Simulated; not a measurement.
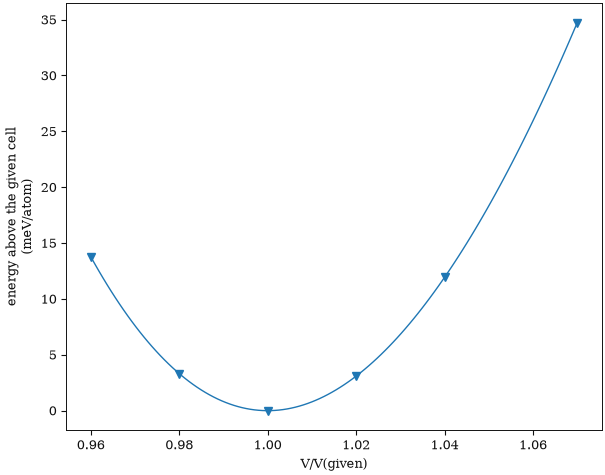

The plot gives the computed energy above the given cell against V/V(given) for CeO₂, space group Fm-3m (No. 225) (cell built by us, not taken from a database).

Starting cell:
```
Ce O
1.0
     0.00000    2.71868    2.71868
     2.71868    0.00000    2.71868
     2.71868    2.71868    0.00000
Ce O
1 2
Direct
  0.00000 0.00000 0.00000
  0.25000 0.25000 0.25000
  0.75000 0.75000 0.75000
```

Computed with an electronic-structure code: plane-wave density functional theory, PAW datasets, Gaussian smearing 0.05 eV: equation of state, the given cell scaled in volume with shape and atoms relaxed at each volume (as far as symmetry leaves them free); third-order Birch-Murnaghan fit. Level: r2SCAN, no spin polarisation.

```tsv
setting	value
PAW set	soft_2
wave cutoff	500 eV
k mesh	8×8×8
symmetry use	detected
```

V(given) is 13.40 Å³/atom.

This calculation gives: equilibrium volume 13.40 Å³/atom and bulk modulus 191 GPa.

Now the level changes from r2SCAN to PBE, each curve being scaled from that level's own relaxed cell. The second calculation uses wave cutoff 420.0 eV and k mesh 12×12×12. What happens?

The equilibrium volume rises from 13.40 to 13.60 Å³/atom (+1.5 %) and the bulk modulus falls from 191 to 174 GPa (−8.9 %).

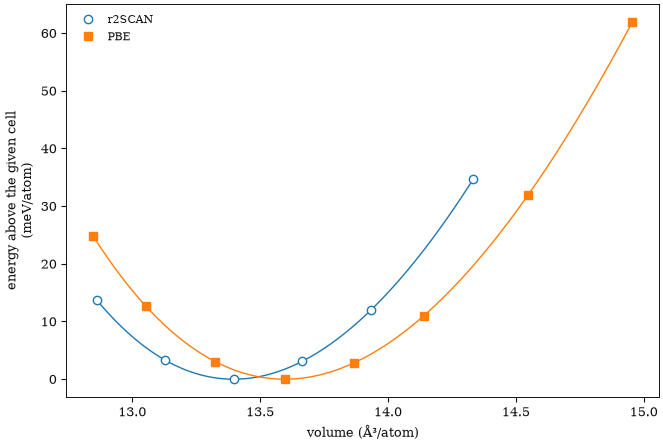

The two results together.

V0 and the bulk modulus come from third-order Birch–Murnaghan fits.

Wall-clock times with 3 atoms in the input, where recorded: PBE single point (8 runs), 3.5 to 27 s each; r2SCAN single point (6 runs), 10 to 33 s each. They ran on 2 threads of Arm Neoverse N1. Launch command: `dft run input.yaml --threads 2 --pin off --max-ram 3072MiB --backend cpu --events-out ev --progress --plain --runs-dir out`. The times give a sense of scale, and aren't a controlled comparison. The hosts were shared, so the times are rough. The program was a development build.
